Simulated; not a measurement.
Gd₂SeO₂: several calculations on one system

Part 1: Relaxation

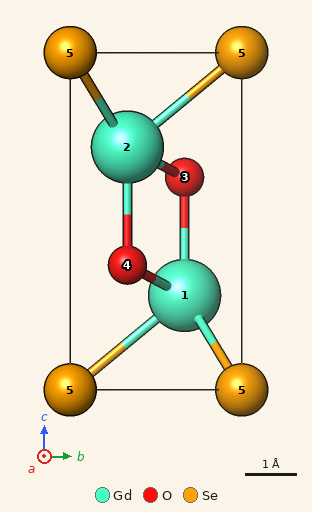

Crystalline Gd₂SeO₂ (a generated structure, set up in P-3m1) (coarse preliminary run), before the relaxation. Style: ball-and-stick. Shown: the cell of the calculation, along the a axis.

Method: DFT PBEsol, scalar-relativistic, plane waves, PAW.

Input file:
```yaml
crystal:
  lattice:
    - [3.9357573, 0.0, 0.0]
    - [-1.96787865, 3.40846581, 0.0]
    - [0.0, 0.0, 6.70354673]
  atoms:
    - { symbol: Gd, position: [0.3333333333, 0.6666666667, 0.28], spin: 7.48 }
    - { symbol: Gd, position: [0.6666666667, 0.3333333333, 0.72], spin: 7.48 }
    - { symbol: O, position: [0.3333333333, 0.6666666667, 0.63] }
    - { symbol: O, position: [0.6666666667, 0.3333333333, 0.37] }
    - { symbol: Se, position: [0.0, 0.0, 0.0] }
basis:
  ecutwfc: 420
kpoints:
  mp_grid: { grid: [6, 6, 4] }
hamiltonian:
  xc: pbesol
scf:
  occupations: { method: gaussian, width: 0.1 }
output:
  forces: true
  stress: true
  eigenvalues: true
  populations: true
  hubbard: { sites: [{ species: Gd, l: f }] }
magnetization:
  spin_polarized: true
relax:
  adjacent_minimum: "off"
  f_tol: 0.05
  max_steps: 80
  cell: { stress_tol: 0.5 }
```

Run as
```bash
dft run input.yaml --threads 8 --pin off --max-ram 14336MiB --backend cpu --events-out ev --progress --plain --runs-dir out
```

Question: Predict the outcome.

Answer: After 3 accepted moves (5 points after the start) the energy has fallen by 28.3 meV per atom. Largest force component left free by the constraints: 1.3 eV/Å at the start, 0.018 eV/Å at the end. Pressure: −4.23 GPa at the start and −0.05 GPa at the end. The line search rejected the trial step at point 1 of the run, counted from 0. The SCF was repeated once at an unchanged geometry on a basis and grid sized afresh for the cell, which shifted the energy by 0.6 meV per atom at most. The largest moves relative to the cell, 0.063 Å, are those of Gd1 and Gd2. Gd2 goes along −c. Largest moves by element: Gd 0.063 Å, O 0.030 Å. Se stays in place. Cell: a = b 3.936 → 3.854 Å (−2.1 %), c 6.704 → 6.809 Å (+1.6 %). Volume −2.6 %. Among the contacts that change: Gd1–O3 2.346 → 2.289 Å, Gd1–O4 2.351 → 2.299 Å, Gd1–Se5 2.947 → 2.972 Å. Bond angles that change, for instance: Gd1–Se5–Gd1 83.8° → 80.8°, Gd1–Se5–Gd2 96.2° → 99.2°. The space group stays P-3m1 (No. 164). Cost: 17 s on 8 threads of Arm Neoverse V1 (shared host), peak memory 0.67 GiB.

History of the run:

```json
{"step": "0", "E − E(0), meV/atom": "0.00", "largest force component, eV/Å": "1.2767", "pressure, GPa": "-4.23", "volume, Å³/atom": "17.985", "note": ""}
{"step": "1", "E − E(0), meV/atom": "39.51", "largest force component, eV/Å": "2.6158", "pressure, GPa": "3.10", "volume, Å³/atom": "17.594", "note": "rejected"}
{"step": "2", "E − E(0), meV/atom": "-27.82", "largest force component, eV/Å": "0.1799", "pressure, GPa": "-1.17", "volume, Å³/atom": "17.668", "note": ""}
{"step": "3", "E − E(0), meV/atom": "-28.87", "largest force component, eV/Å": "0.0523", "pressure, GPa": "0.01", "volume, Å³/atom": "17.524", "note": ""}
{"step": "4", "E − E(0), meV/atom": "-28.91", "largest force component, eV/Å": "0.0187", "pressure, GPa": "0.00", "volume, Å³/atom": "17.517", "note": ""}
{"step": "5", "E − E(0), meV/atom": "-28.30", "largest force component, eV/Å": "0.0178", "pressure, GPa": "-0.05", "volume, Å³/atom": "17.517", "note": "same geometry, new basis"}
```

The structure at the end:

```
Gd O Se
1.0
     3.85394    0.00000    0.00000
    -1.92697    3.33761    0.00000
     0.00000    0.00000    6.80901
Gd O Se
2 2 1
Direct
  0.33333 0.66667 0.28932
  0.66667 0.33333 0.71068
  0.33333 0.66667 0.62555
  0.66667 0.33333 0.37445
  0.00000 0.00000 0.00000
```

The end point in the same view:

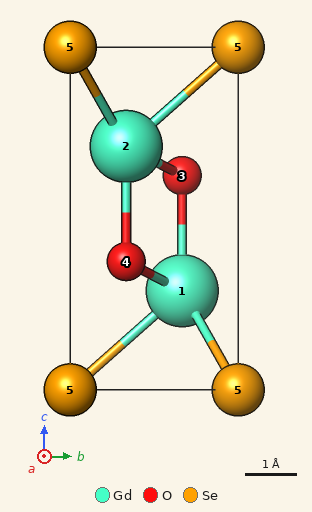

Part 2: Relaxation

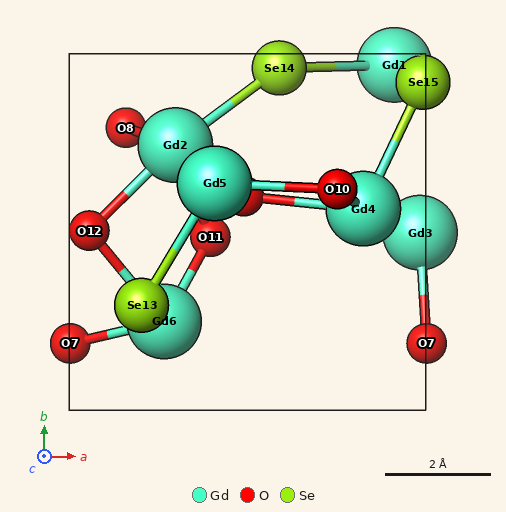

This is the input geometry for a relaxation of an amorphous cell of composition Gd$_{2}$SeO$_{2}$ (coarse preliminary run). The picture is a ball-and-stick view of the cell of the calculation, seen along the c axis.

Theory: DFT PBEsol, scalar-relativistic, plane waves, PAW.

Input file:
```yaml
crystal:
  lattice:
    - [6.842825881, 0.0, 0.0]
    - [0.0, 6.842825881, 0.0]
    - [0.0, 0.0, 6.842825881]
  atoms:
    - { symbol: Gd, position: [0.9124420277, 0.9690221411, 0.0328898184], spin: 7.46 }
    - { symbol: Gd, position: [0.2978270232, 0.743936843, 0.4515253256], spin: 7.46 }
    - { symbol: Gd, position: [0.9842249383, 0.4982834186, 0.151586443], spin: 7.46 }
    - { symbol: Gd, position: [0.825292107, 0.5656883838, 0.6580005602], spin: 7.46 }
    - { symbol: Gd, position: [0.40791193, 0.6365370534, 0.9676775153], spin: 7.46 }
    - { symbol: Gd, position: [0.2663480113, 0.2490985432, 0.4018594556], spin: 7.46 }
    - { symbol: O, position: [0.0029563549, 0.1875134167, 0.2557292076] }
    - { symbol: O, position: [0.1592380357, 0.7928530107, 0.107441551] }
    - { symbol: O, position: [0.4898749975, 0.6004482244, 0.636986275] }
    - { symbol: O, position: [0.752350397, 0.6205194956, 0.9697367549] }
    - { symbol: O, position: [0.3962047976, 0.4867710504, 0.2649742412] }
    - { symbol: O, position: [0.0567009972, 0.5040240454, 0.4649691153] }
    - { symbol: Se, position: [0.2031150192, 0.294499308, 0.878366771] }
    - { symbol: Se, position: [0.5894552648, 0.96041629, 0.3254869264] }
    - { symbol: Se, position: [0.9927281453, 0.920002606, 0.6475381757] }
basis:
  ecutwfc: 420
kpoints:
  mp_grid: { grid: [1, 1, 1] }
hamiltonian:
  xc: pbesol
scf:
  occupations: { method: gaussian, width: 0.05 }
  lower_state_search: "off"
output:
  forces: true
  stress: true
  eigenvalues: true
  populations: true
magnetization:
  spin_polarized: true
relax:
  adjacent_minimum: "off"
  f_tol: 0.05
  max_steps: 45
  cell: { stress_tol: 0.3, fix: [shape] }
```

Run as
```bash
dft run input.yaml --threads 8 --pin off --max-ram 14336MiB --backend cpu --events-out ev --progress --plain --runs-dir out
```

> Where does the relaxation end?

The energy falls by 165 meV per atom in 19 accepted moves (23 points after the start). The largest force component left free by the constraints goes from 1.8 to 0.023 eV/Å. The pressure goes from 2.82 to 0.25 GPa. The line search rejected the trial steps at points 12, 18, 20 of the run, counted from 0. At 1 point the geometry stayed and the basis and grid were re-selected for the new cell (energy shift of 3.3 meV per atom at most each time). The largest move relative to the cell is that of O9, 1.01 Å along [0 2 1]. Largest moves by element: O 1.01 Å, Se 0.97 Å, Gd 0.78 Å. The drawn cell changes as follows: a = b = c 6.843 → 6.979 Å (+2.0 %); the volume changes by +6.1 %. Some distances before and after: Gd2–Se13 4.291 → 2.902 Å, Gd6–O12 2.299 → 3.562 Å, Gd1–Se13 3.168 → 4.405 Å, Gd4–Se14 3.883 → 3.167 Å. New near contacts form, among them: Gd2–Se13 (4.29 → 2.90 Å), Gd4–Se14 (3.88 → 3.17 Å). Near contacts open, among them: Gd1–Se13 (3.17 → 4.41 Å), Gd6–O12 (2.30 → 3.56 Å). Bond angles that change, for instance: O9–Gd2–O12 95.2° → 147.8°, Gd3–O12–Gd4 116.4° → 157.6°, O10–Gd3–O12 135.4° → 96.3°. The run took 54 s on 8 threads of Arm Neoverse V1 (shared host), peak memory 0.68 GiB.

Final geometry:

```
CELL_PARAMETERS angstrom
6.97928 0.00000 0.00000
0.00000 6.97928 0.00000
0.00000 0.00000 6.97928
ATOMIC_POSITIONS crystal
Gd 0.93220 0.91243 0.07041
Gd 0.25951 0.67198 0.47978
Gd 0.01361 0.45445 0.12088
Gd 0.77634 0.66299 0.63432
Gd 0.45434 0.64753 0.00883
Gd 0.28097 0.17350 0.41636
O 0.04125 0.15682 0.22691
O 0.17777 0.74796 0.14033
O 0.48080 0.72548 0.70805
O 0.78295 0.62282 0.96478
O 0.34560 0.43760 0.27883
O 0.94937 0.56128 0.40174
Se 0.23771 0.37773 0.77277
Se 0.58645 0.91558 0.30875
Se 0.01780 0.96146 0.68202
```

The end point in the same view:

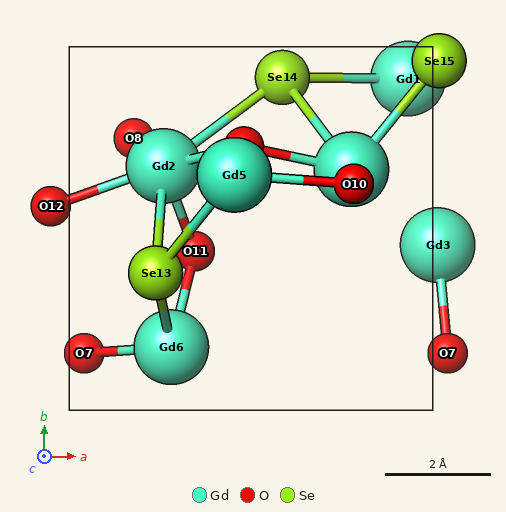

Limits of the set-up: the periodic images lie only 6.8 Å apart, so the values are limited by the cell's size.

Part 3: Dynamics

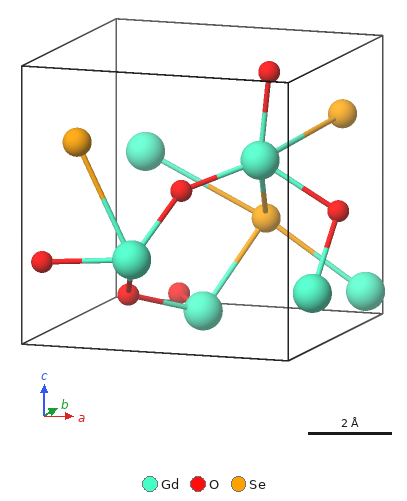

Starting frame of a dynamics run of an amorphous cell of composition Gd₂SeO₂ (15 atoms in the cell). Style: ball-and-stick. Shown: the simulation cell, slightly off an axis. Bonds to atoms that aren't drawn are left out.

All numbers below come from an electronic-structure code, DFT PBEsol, scalar-relativistic, plane waves, PAW.

The input:
```yaml
crystal:
  lattice:
    - [6.842825881, 0.0, 0.0]
    - [0.0, 6.842825881, 0.0]
    - [0.0, 0.0, 6.842825881]
  atoms:
    - { symbol: Gd, position: [0.9738698771, 0.8779885832, 0.0950766557], spin: 7.46 }
    - { symbol: Gd, position: [0.197613241, 0.7372839946, 0.5755901244], spin: 7.46 }
    - { symbol: Gd, position: [0.945681669, 0.3933678932, 0.1684369908], spin: 7.46 }
    - { symbol: Gd, position: [0.7074360921, 0.5116679952, 0.6124852616], spin: 7.46 }
    - { symbol: Gd, position: [0.4568337781, 0.6169410231, 1.0381466844], spin: 7.46 }
    - { symbol: Gd, position: [0.3524529254, 0.1536097832, 0.293926228], spin: 7.46 }
    - { symbol: O, position: [1.0328091234, 0.1068393399, 0.2748984166] }
    - { symbol: O, position: [0.2780479926, 0.8664446682, 1.0483883595] }
    - { symbol: O, position: [0.4726617418, 0.3401661887, 0.5172347012] }
    - { symbol: O, position: [0.7457692317, 0.5007755655, 0.9338577528] }
    - { symbol: O, position: [0.2499050874, 0.4077883974, 0.1193628209] }
    - { symbol: O, position: [0.9863501012, 0.5532464315, 0.4392113803] }
    - { symbol: Se, position: [0.1498103295, 0.1476511338, 0.7054429097] }
    - { symbol: Se, position: [0.6180389613, 0.8290105723, 0.3452358779] }
    - { symbol: Se, position: [0.8614363572, 0.9514040125, 0.7143764996] }
basis:
  ecutwfc: 420
kpoints:
  mp_grid: { grid: [1, 1, 1] }
hamiltonian:
  xc: pbesol
scf:
  occupations: { method: gaussian, width: 0.1 }
  lower_state_search: "off"
  convergence: { dr2_threshold: 1.0e-06 }
output:
  forces: true
  stress: true
  eigenvalues: true
  populations: true
magnetization:
  spin_polarized: true
md:
  timestep: 2.0
  n_steps: 236
  ensemble: nvt_langevin
  friction: 0.04
  temperature: 3794
  initial_velocities: maxwell_boltzmann
  seed: 22137
```

Launched with:
```bash
dft run input.yaml --threads 8 --pin off --max-ram 14336MiB --backend cpu --events-out ev --progress --plain --runs-dir out
```

**What does the trajectory do?**

The mean temperature in the second half is 4109 K (standard deviation 752 K). The potential energy in the second half lies on average 240 meV per atom above the first frame. The mean pressure there is 8.3 GPa. Root-mean-square distances from the starting positions over the second half, with the common drift of all atoms taken out: O 0.82 Å, Se 0.76 Å, Gd 0.68 Å. That is a large part of the typical shortest distance between atoms in the first frame, about 2.1 Å and still growing: the atoms leave their places as in a liquid.

Along the run (each row but the first and the last is the mean over the interval that it begins):

```
time (fs)  potential energy (meV/atom)  T (K)  p (GPa)
      0.0                          0.0   3541      4.7
     78.0                        281.6   4370      7.2
    156.0                        251.9   3890      7.3
    234.0                        285.5   4450      6.5
    312.0                        185.4   4110      8.9
    390.0                        252.4   3778      9.3
    468.0                        221.8   3607     10.8
```

The paths of the atoms:

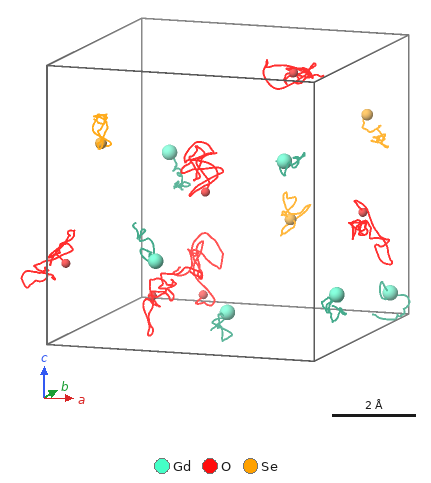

Limits of the set-up: the periodic images lie only 6.8 Å apart, so the values are limited by the cell's size.

The run took 8.5 min on 8 threads of Arm Neoverse V1, with other jobs on the host, peak memory 0.66 GiB.
